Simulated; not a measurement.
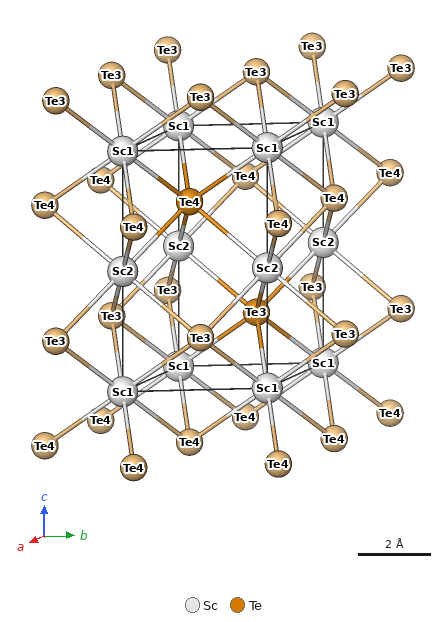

**Figure 1.** The structure as given in the input (ball-and-stick view of the cell of the calculation, seen slightly off an axis; neighbours outside the cell are drawn fainter; atoms are numbered from 1 in the order of the input). An atom can appear more than once, as a periodic image. Near neighbours in the periodic cell (some may lie outside the picture): Sc has 6 Te at 2.90 Å; Te has 6 Sc at 2.90 Å.

## Geometry relaxation, with input and output: ScTe

The run: geometry relaxation of ScTe (4 atoms in the cell). Method and program: DFT LDA, scalar-relativistic, plane waves, PAW, no spin polarisation.

It belongs to a series of runs on one base structure; here: volume 24.338 Å³/atom. Figures and captions count atoms from 1; the log counts them from 0 in places.

Input
```yaml
crystal:
  lattice:
    - [4.061280592, 1.0e-10, 0.0]
    - [-2.0306402961, 3.5171721645, 0.0]
    - [0.0, 0.0, 6.8152223355]
  atoms:
    - { symbol: Sc, position: [0.0, 0.0, 0.0] }
    - { symbol: Sc, position: [0.0, 0.0, 0.5] }
    - { symbol: Te, position: [0.3333333333, 0.6666666667, 0.25] }
    - { symbol: Te, position: [0.6666666667, 0.3333333333, 0.75] }
basis:
  ecutwfc: 420
  ecutrho_ratio: 4
kpoints:
  mp_grid: { grid: [6, 6, 4] }
hamiltonian:
  xc: lda
scf:
  occupations: { method: gaussian, width: 0.05 }
output:
  forces: true
  stress: true
  eigenvalues: true
relax:
  f_tol: 0.01
  max_steps: 40
  cell: { stress_tol: 0.1, fix: [volume] }
```

Run on 4 threads of Arm Neoverse V1, 24 GiB of memory available, shared host.

Launched with:
```bash
dft run input.yaml --threads 4 --pin off --max-ram 8192MiB --backend cpu --events-out ev --progress --plain --runs-dir out
```

Log
```
Engine: dft, aarch64-unknown-linux-gnu
Pseudopotentials: kind: paw
Pseudopotential: Sc, paw, valence charge 11, recommended cutoff 420 eV (normal), Sc.paw
Pseudopotential: Te, paw, valence charge 16, recommended cutoff 420 eV (normal), Te.paw
Functional definition: SPW92
  exchange = slater_x
  correlation = pw_c
Crystal: 4 atoms, lattice volume = 97.350 Å³
Basis set: ecut = 420 eV, 1883 PW (Γ)
Bands: 33, of which v1, the nominal top of the filled ones, is band 27 counted from 1 (26 counted from 0)
Symmetry: 24 space group operations
Space group: P63/mmc (ITA 194), of the structure as read, at distance tolerance 4.6e-5 Å
k-points: 21 of 144
Non-local potential: Sc, projectors of the file, l = 0: 3, l = 1: 2, l = 2: 3, l = 3: 1
Non-local potential: Te, projectors of the file, l = 0: 2, l = 1: 2, l = 2: 2, l = 3: 2
PAW form: soft (Blöchl's): semilocal exchange-correlation on the pseudo side does not see the compensation charge
PAW frozen core: Sc, regenerated for the run's functional, and the local potential with it (the file was generated under x = pbe(κ = 0.804, μ = 0.2195149727645171), c = pbe(β = 0.06672455060314922))
PAW frozen core: Te, regenerated for the run's functional, and the local potential with it (the file was generated under x = pbe(κ = 0.804, μ = 0.2195149727645171), c = pbe(β = 0.06672455060314922))
PAW one-centre angular grid: Sc, 590 points (default); XC on 64 Gauss nodes
PAW one-centre angular grid: Te, 590 points (default); XC on 64 Gauss nodes
Initial density: superposition of atomic densities (neutral atoms: chi_scale 0, normalization atom), corrected by the library's trained network
Initial wavefunctions: pseudopotential atomic-orbital guess
Functional: x = slater, c = lda
SCF iter   1: F=—  HF=-17837.539946 eV  |F-HF|=—  |Δ(HF+E_count)|=         —  Δρ=5.40e-3  dr2=1.06e-2  ethr=1.77e-3  ⟨swp⟩=6.2  Hψ=3048  notcnv=0
preconditioner: auto → Resta (q_TF=auto, 2.473 Å⁻¹)  ε∞=6.6  [insulator: Δε(μ)=0.087 eV  Ē_g=6.719 eV  σ=0.050 eV  W_gap=0.77  n_scr=22 (ndim 8)  ℏωp=16.0 eV  f_vac=0.000  D(μ)=2.50/eV (n_scr^D=22)  ε∞_Penn≈6.6]
SCF iter   2: F=—  HF=-17837.536035 eV  |F-HF|=—  |Δ(HF+E_count)|=   3.91e-3  Δρ=2.82e-3  dr2=2.96e-3  ethr=1.96e-5  ⟨swp⟩=2.8  Hψ=1388  notcnv=0  defer=26
SCF iter   3: F=—  HF=-17837.535636 eV  |F-HF|=—  |Δ(HF+E_count)|=   3.99e-4  Δρ=4.45e-4  dr2=1.32e-4  ethr=5.48e-6  ⟨swp⟩=2.3  Hψ=1234  notcnv=0  defer=26
SCF iter   4: F=—  HF=-17837.535629 eV  |F-HF|=—  |Δ(HF+E_count)|=   7.08e-6  Δρ=7.74e-5  dr2=9.00e-6  ethr=2.44e-7  ⟨swp⟩=2.0  Hψ=1142  notcnv=0  defer=26
SCF iter   5: F=—  HF=-17837.535622 eV  |F-HF|=—  |Δ(HF+E_count)|=   7.53e-6  Δρ=2.36e-5  dr2=3.94e-7  ethr=1.67e-8  ⟨swp⟩=2.0  Hψ=1191  notcnv=0  defer=26
SCF iter   6: F=-17837.535622 eV  HF=-17837.535622 eV  |F-HF|=1.91e-8  |Δ(HF+E_count)|=   3.23e-9  Δρ=5.78e-6  dr2=3.22e-8  ethr=1.85e-10  ⟨swp⟩=8.8  Hψ=2967  notcnv=0
SCF 1 converged in 6 iterations: F = -17837.535622 eV  dr2 = 3.22e-8
  greatest PAW one-centre occupation: 0.999 electrons in one spin orbital (limit 2), on the Te atom at site 3 (counted from 0), in its partial waves of l = 2
relax step   1: F+E_penalty+E_count = -17837.53562175 eV  Δ(F+E_penalty+E_count) = +0.000e0 eV  max|allowed force component| = 2.776e-17 eV/Å  Δτ_max = 0.0000 Å  P = -1.430 GPa  Ω = 97.350 Å³  fix = [volume]  reactions: volume -1.430 GPa  (6 SCF iters, dr2 threshold 1.00e-7 eV, accepted)
Basis set: ecut = 420 eV, 1907 PW (Γ)
Initial density: handed on by an earlier stage of this run
Initial wavefunctions: those handed on with the density
iter 1 solved again at ethr=2.55e-7 eV; its pass at ethr=3.10e-3 eV (dr2=1.38e-4 eV) is discarded
SCF iter   1: F=—  HF=-17837.535927 eV  |F-HF|=—  |Δ(HF+E_count)|=         —  Δρ=2.77e-4  dr2=1.31e-4  ethr=2.55e-7  ⟨swp⟩=3.0  Hψ=3659  notcnv=0
preconditioner: auto → Resta (q_TF=auto, 2.473 Å⁻¹)  ε∞=6.7  [insulator: Δε(μ)=0.089 eV  Ē_g=6.706 eV  σ=0.050 eV  W_gap=0.78  n_scr=22 (ndim 8)  ℏωp=16.0 eV  f_vac=0.000  D(μ)=2.39/eV (n_scr^D=22)  ε∞_Penn≈6.7]
SCF iter   2: F=—  HF=-17837.535895 eV  |F-HF|=—  |Δ(HF+E_count)|=   3.17e-5  Δρ=1.58e-4  dr2=4.58e-5  ethr=2.43e-7  ⟨swp⟩=1.5  Hψ=710  notcnv=0
SCF iter   3: F=—  HF=-17837.535872 eV  |F-HF|=—  |Δ(HF+E_count)|=   2.25e-5  Δρ=1.82e-5  dr2=4.13e-7  ethr=8.48e-8  ⟨swp⟩=2.0  Hψ=881  notcnv=0
iter 4 did not close the SCF: its close was put off for the readings that it lacked (scf_convergence_deferred on its scf_iter line)
SCF iter   4: F=-17837.535872 eV  HF=-17837.535872 eV  |F-HF|=1.17e-8  |Δ(HF+E_count)|=   1.43e-7  Δρ=5.88e-6  dr2=2.97e-8  ethr=7.64e-10  ⟨swp⟩=2.0  Hψ=1164  notcnv=0
iter 5 did not close the SCF: its close was put off for the readings that it lacked (scf_convergence_deferred on its scf_iter line)
SCF iter   5: F=-17837.535872 eV  HF=-17837.535872 eV  |F-HF|=2.18e-11  |Δ(HF+E_count)|=   4.10e-9  Δρ=1.41e-6  dr2=1.54e-9  ethr=5.51e-11  ⟨swp⟩=3.0  Hψ=1286  notcnv=0
SCF iter   6: F=-17837.535872 eV  HF=-17837.535872 eV  |F-HF|=2.18e-11  |Δ(HF+E_count)|=  1.60e-10  Δρ=2.37e-7  dr2=5.16e-11  ethr=2.84e-12  ⟨swp⟩=2.0  Hψ=2116  notcnv=0
SCF 2 converged in 6 iterations: F = -17837.535872 eV  dr2 = 5.16e-11
relax step   2: F+E_penalty+E_count = -17837.53587228 eV  Δ(F+E_penalty+E_count) = -2.505e-4 eV  max|allowed force component| = 1.619e-17 eV/Å  Δτ_max = 0.0000 Å  P = -1.476 GPa  Ω = 97.350 Å³  energy of the carried Pulay correction = -9.084e-7 eV  fix = [volume]  reactions: volume -1.476 GPa  (6 SCF iters, dr2 threshold 7.16e-8 eV, accepted)
Initial wavefunctions: pseudopotential atomic-orbital guess (no wavefunctions were taken with the density)
iter 1 solved again at ethr=9.59e-8 eV; its pass at ethr=3.10e-3 eV (dr2=5.18e-5 eV) is discarded
SCF iter   1: F=—  HF=-17837.535882 eV  |F-HF|=—  |Δ(HF+E_count)|=         —  Δρ=3.19e-5  dr2=2.26e-8  ethr=9.59e-8  ⟨swp⟩=3.5  Hψ=4592  notcnv=0
preconditioner: auto → Resta (q_TF=auto, 2.473 Å⁻¹)  ε∞=6.7  [insulator: Δε(μ)=0.089 eV  Ē_g=6.706 eV  σ=0.050 eV  W_gap=0.78  n_scr=22 (ndim 8)  ℏωp=16.0 eV  f_vac=0.000  D(μ)=2.37/eV (n_scr^D=22)  ε∞_Penn≈6.7]
SCF iter   2: F=—  HF=-17837.535878 eV  |F-HF|=—  |Δ(HF+E_count)|=   4.06e-6  Δρ=1.61e-5  dr2=5.79e-9  ethr=4.18e-11  ⟨swp⟩=3.0  Hψ=1352  notcnv=0
iter 3 did not close the SCF: its close was put off for the readings that it lacked (scf_convergence_deferred on its scf_iter line)
SCF iter   3: F=-17837.535878 eV  HF=-17837.535878 eV  |F-HF|=1.02e-10  |Δ(HF+E_count)|=   2.12e-7  Δρ=4.11e-7  dr2=1.52e-11  ethr=1.07e-11  ⟨swp⟩=1.0  Hψ=693  notcnv=0
iter 4 did not close the SCF: its close was put off for the readings that it lacked (scf_convergence_deferred on its scf_iter line)
SCF iter   4: F=-17837.535878 eV  HF=-17837.535878 eV  |F-HF|=0.00e0  |Δ(HF+E_count)|=  1.13e-10  Δρ=8.22e-8  dr2=3.64e-12  ethr=1.00e-12  ⟨swp⟩=1.0  Hψ=693  notcnv=0
iter 5 did not close the SCF: its close was put off for the readings that it lacked (scf_convergence_deferred on its scf_iter line)
SCF iter   5: F=-17837.535878 eV  HF=-17837.535878 eV  |F-HF|=3.64e-12  |Δ(HF+E_count)|=    0.00e0  Δρ=2.15e-8  dr2=2.96e-13  ethr=1.00e-12  ⟨swp⟩=1.0  Hψ=693  notcnv=0
iter 6 did not close the SCF: its close was put off for the readings that it lacked (scf_convergence_deferred on its scf_iter line)
SCF iter   6: F=-17837.535878 eV  HF=-17837.535878 eV  |F-HF|=3.64e-12  |Δ(HF+E_count)|=    0.00e0  Δρ=3.67e-9  dr2=1.64e-14  ethr=1.00e-12  ⟨swp⟩=1.0  Hψ=693  notcnv=0
SCF iter   7: F=-17837.535878 eV  HF=-17837.535878 eV  |F-HF|=0.00e0  |Δ(HF+E_count)|=  3.64e-12  Δρ=9.51e-10  dr2=1.20e-15  ethr=1.00e-12  ⟨swp⟩=2.0  Hψ=1687  notcnv=0
SCF 3 converged in 7 iterations: F = -17837.535878 eV  dr2 = 1.20e-15
relax step   3: F+E_penalty+E_count = -17837.53587829 eV  Δ(F+E_penalty+E_count) = -6.010e-6 eV  max|allowed force component| = 2.082e-17 eV/Å  Δτ_max = 0.0000 Å  P = -1.476 GPa  Ω = 97.350 Å³  fix = [volume]  reactions: volume -1.476 GPa  stress off target by 1.69e-2 GPa on what of the cell is left free  SCF on the basis re-selected at this cell (its energy is not comparable with the rows above)  (7 SCF iters)
```

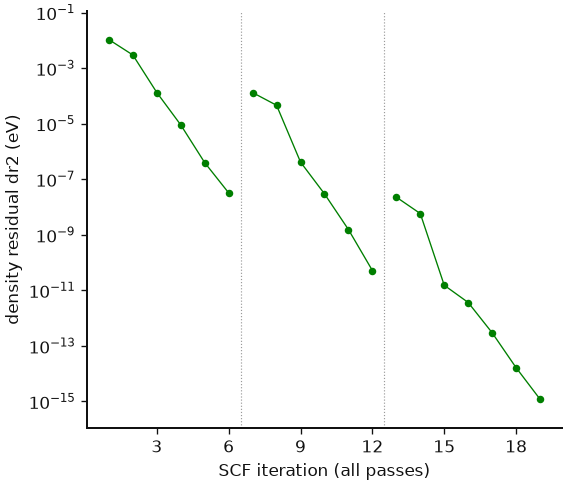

**Figure 2.** Convergence of the self-consistent field: density residual dr2 against the SCF iteration. The dotted lines part the SCF passes of the relaxation: geometry steps, rejected trials and re-solves on a re-selected basis. The passes take 6, 6 and 7 iterations.

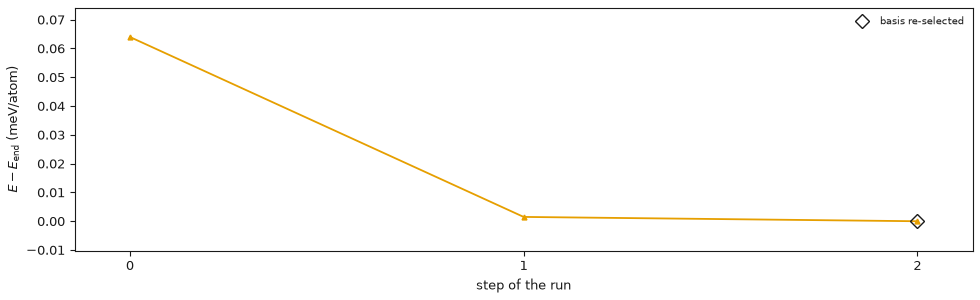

**Figure 3.** Progress of the relaxation, step by step (the first geometry is step 0 here and step 1 in the log). The atoms keep their places relative to the cell (all moves are under 0.005 Å). The space group stays P6_3/mmc (No. 194). Over 1 geometry step the energy falls by 0.1 meV per atom. All forces vanish by symmetry, so only the cell relaxes. Pressure: −1.43 GPa at the start and −1.48 GPa at the end. A last SCF at the same geometry on a re-selected plane-wave basis shifts the energy by next to nothing (0.0 meV per atom). (Atoms are counted from 1 in the order of the input.)

```
basis re-selected at this cell: Δ(F+E_penalty+E_count) = -6.010e-6 eV, ΔP = +0.000 GPa vs the last step (what re-selecting the basis moved, of the pressure what is left beyond the Pulay correction that the steps carried, after the strain that the cell walked since its last selection, with what the two solves' SCF thresholds leave and, on support functions, any second-order correction that the steps lacked; it is no measure of the basis error at this ecutwfc). This SCF's stress stands 1.69e-2 GPa from its target on what of the cell is left free (relax.cell.stress_tol is 1.00e-1 GPa) and its largest allowed force component is 2.08e-17 eV/Å (relax.f_tol is 1.00e-2 eV/Å): within both
SCF converged after 7 iterations
Free energy (F): -17837.535878 eV
Harris-Foulkes:  -17837.535878 eV  (|F-HF|=0.00e0)
Internal energy: -17837.532918 eV  (E = F + TS)
E sigma→0 (E₀):  -17837.534398 eV
Entropy (-TS):   -0.002960 eV (-0.740 meV/atom)
Fermi energy:    12.004300 eV
--- Per-component energies (eV) ---
  E_band       = -741.074310
  E_kinetic    = 893.407174
  E_local      = -3805.860678  (includes V_loc(G=0)·N_el)
  E_nonlocal   = -433.890958
  E_hartree    = 2040.948279
  E_xc         = -458.337423
  E_vxc        = -472.706425  (∫ρ·V_xc dr)
  E_paw        = -10842.868348  (= ΣΔE_a)
  E_vpaw       = -1003.919658  (= ΣTr[D̂ρ^β])
  E_aug_tail   = -0.000322  (compensation charges beyond the density's cutoff)
  E_ewald      = -5232.897810
  E_core_change = 1.967168  (= ΣΔE_core)
  E_smearing   = -0.002960  (= −TS)
  E_closure    = -0.000000  (closes the sum)
  Σ components = -17837.535878   (vs F -17837.535878, Δ=0.00e0)
--- Forces (eV/Å), atoms counted from 1 ---
  atom   1  Sc    -0.00000000     0.00000000    -0.00000000
  atom   2  Sc    -0.00000000    -0.00000000     0.00000000
  atom   3  Te    -0.00000000     0.00000000     0.00000000
  atom   4  Te     0.00000000    -0.00000000     0.00000000
  max |Σ_I F_I| component: 2.31e-18 eV/Å
--- Stress (GPa, compression-positive) ---
       -1.467614       0.000000       0.000000
        0.000000      -1.467614       0.000000
        0.000000       0.000000      -1.492934
  P = ⅓ Tr σ = -1.4761 GPa (-14.761 kbar)
--- Band table (eV; the first three rows and the last of 21) ---
  k-point 0: bands = ["-37.6417", "-37.6288", "-25.4567", "-25.4567", "-25.4556", "-25.4556", "-25.4389", "-25.4378", "-25.4335", "-25.4335", "-25.4325", "-25.4325", "-16.6309", "-16.6309", "-16.6130", "-16.6130", "-16.5809", "-16.4128", "-1.3501", "-0.1202", "5.5978", "8.6265", "8.6265", "10.3880", "10.6924", "10.6924", "11.0212", "12.1097", "12.1097", "12.1966", "12.1966", "13.6489", "13.6489"]
  k-point 1: bands = ["-37.6398", "-37.6306", "-25.4565", "-25.4565", "-25.4558", "-25.4558", "-25.4387", "-25.4380", "-25.4333", "-25.4333", "-25.4326", "-25.4326", "-16.6283", "-16.6283", "-16.6157", "-16.6157", "-16.5566", "-16.4378", "-1.2064", "-0.3520", "6.1230", "8.8046", "8.8046", "9.1212", "10.0998", "10.0998", "11.7254", "12.2465", "12.2465", "12.7319", "12.7319", "13.6333", "13.6333"]
  k-point 2: bands = ["-37.6352", "-37.6352", "-25.4562", "-25.4562", "-25.4562", "-25.4562", "-25.4384", "-25.4384", "-25.4330", "-25.4330", "-25.4330", "-25.4330", "-16.6220", "-16.6220", "-16.6220", "-16.6220", "-16.4976", "-16.4976", "-0.8201", "-0.8201", "7.4444", "7.4444", "9.3215", "9.3215", "9.3215", "9.3215", "12.5991", "12.5991", "12.5991", "12.5991", "12.6187", "12.6187", "14.5425"]
  k-point 20: bands = ["-37.6324", "-37.6324", "-25.4577", "-25.4577", "-25.4562", "-25.4562", "-25.4360", "-25.4360", "-25.4304", "-25.4304", "-25.4301", "-25.4301", "-16.6562", "-16.6562", "-16.6558", "-16.6558", "-16.4812", "-16.4812", "0.0494", "0.0494", "6.7759", "6.7759", "7.2269", "7.2269", "8.4456", "8.4456", "12.2722", "12.2722", "13.0793", "13.0793", "13.7800", "13.7800", "13.8235"]
--- Relaxed structure (2 steps of the walk, 2 accepted, 1 SCFs on fresh bases) ---
  F+E_penalty+E_count = -17837.53587829 eV   max|allowed force component| = 2.082e-17 eV/Å   (the final SCF, on the basis selected at the relaxed cell)
  cell:  # Å, volume = 97.3502 Å³
    - [4.053932023860956, 1.0754019414839572e-10, 0.0]
    - [-2.026966012023611, 3.510808117825081, 0.0]
    - [0.0, 0.0, 6.839952655256403]
  atoms:
    - { symbol: Sc, position: [1.3598069246059463e-36, 3.7075667766773656e-36, 2.9436706928156103e-37] }
    - { symbol: Sc, position: [-3.513777416245378e-37, 2.851974443736447e-37, 0.5] }
    - { symbol: Te, position: [0.33333333333333337, 0.6666666666666669, 0.25] }
    - { symbol: Te, position: [0.6666666666666667, 0.33333333333333337, 0.75] }
```

Trajectory as extended XYZ (Å, eV, eV/Å), 3 frames, from step=1 to step=3
```
4
Lattice="4.0613 0.0000 0.0000 -2.0306 3.5172 0.0000 0.0000 0.0000 6.8152" Properties=species:S:1:pos:R:3:forces:R:3 step=1 energy=-17837.53562 pressure_GPa=-1.43
Sc    0.0000    0.0000    0.0000    0.0000   0.0000   0.0000
Sc    0.0000    0.0000    3.4076    0.0000   0.0000   0.0000
Te    0.0000    2.3448    1.7038    0.0000   0.0000   0.0000
Te    2.0306    1.1724    5.1114    0.0000   0.0000   0.0000
4
Lattice="4.0539 0.0000 0.0000 -2.0270 3.5108 0.0000 0.0000 0.0000 6.8400" Properties=species:S:1:pos:R:3:forces:R:3 step=2 energy=-17837.53587 pressure_GPa=-1.48
Sc    0.0000    0.0000    0.0000    0.0000   0.0000   0.0000
Sc    0.0000    0.0000    3.4200    0.0000   0.0000   0.0000
Te    0.0000    2.3405    1.7100    0.0000   0.0000   0.0000
Te    2.0270    1.1703    5.1300    0.0000   0.0000   0.0000
4
Lattice="4.0539 0.0000 0.0000 -2.0270 3.5108 0.0000 0.0000 0.0000 6.8400" Properties=species:S:1:pos:R:3:forces:R:3 step=3 energy=-17837.53588 pressure_GPa=-1.48
Sc    0.0000    0.0000    0.0000    0.0000   0.0000   0.0000
Sc    0.0000    0.0000    3.4200    0.0000   0.0000   0.0000
Te    0.0000    2.3405    1.7100    0.0000   0.0000   0.0000
Te    2.0270    1.1703    5.1300    0.0000   0.0000   0.0000
```

Summary

```tsv
quantity	value
outcome	converged
space group (tolerance 0.01 Å)	P6₃/mmc (194)
electrons treated	54
free energy	−17837.5359 eV
Fermi energy	12.004 eV
gap on the k-point mesh	none (metallic)
pressure	−1.48 GPa
final volume	97.35 Å³
largest force (length of the vector) at the end	under 0.001 eV/Å
final cell	a = 4.054 Å, b = 4.054 Å, c = 6.840 Å, α = 90.00°, β = 90.00°, γ = 120.00°
wall time	4.3 s (CPU time 15 s)
peak memory	0.44 GiB
```
